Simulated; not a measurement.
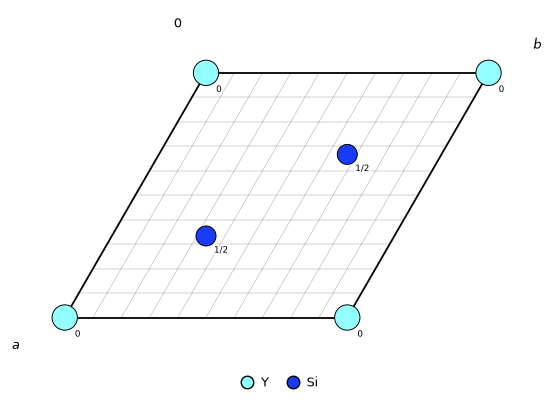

Plan of a unit cell projected along c (a down the page, b across); the numbers are heights as fractions of c, and atoms on the cell's edges are repeated. The grid marks tenths of a and b. Source: the input geometry of an electronic-structure calculation (not necessarily at equilibrium). All values are computed from the atomic coordinates in the standard setting (tolerance 0.002 Å).

a = 4.075 Å, b = 4.075 Å, c = 3.883 Å, α = 90.00°, β = 90.00°, γ = 120.00°.

Q: What does the cell contain?

A: 1 Y, 2 Si: YSi2, Z = 1.

Q: Which space group?

A: No. 191, P6/mmm, primitive hexagonal.

Q: Give the independent sites, coordinates to two places.

A:
```tsv
atom	site	symmetry	x	y	z
Y	1a	6/mmm	0.00	0.00	0.00
Si	2d	-6m2	0.33	0.67	0.50
```

Timing: the PBEsol single point behind this (3 atoms in its input) took 7.4 s of wall time on 4 threads (processor not recorded). The program was a development build.
